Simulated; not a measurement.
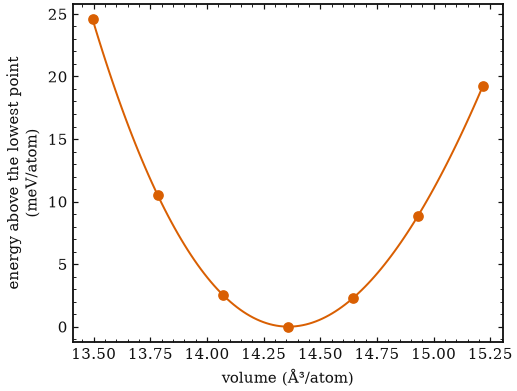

The figure shows the energy above the lowest point against volume.

Calculation (development build): equation of state of a cubic crystal from periodic Kohn-Sham density functional theory without spin, third-order Birch-Murnaghan fit to the free energies; pressure corrected for the finite basis. Level: PBE.

> For which of these solids was it computed?
A. I₂O₅, Pn-3m (No. 224)
B. C, Pm-3m (No. 221)
C. SmO, Fm-3m (No. 225)

C, SmO: energy above the lowest point from 0.0 meV/atom to 24.6 meV/atom, V0 14.36 Å³/atom, B0 134 GPa. The others give: I₂O₅, energy above the lowest point from 0.0 meV/atom to 19.2 meV/atom, V0 11.64 Å³/atom, B0 132 GPa; C, energy above the lowest point from 0.0 meV/atom to 19.2 meV/atom, V0 5.588 Å³/atom, B0 297 GPa.

For C, limits of the calculation: cubic model structure, not the ambient form; modest k-mesh, values are not fully converged in k.

For I₂O₅, limits of the calculation: cubic model structure, not the ambient form; modest k-mesh, values are not fully converged in k.

For SmO, limits of the calculation: open f shell treated without spin.
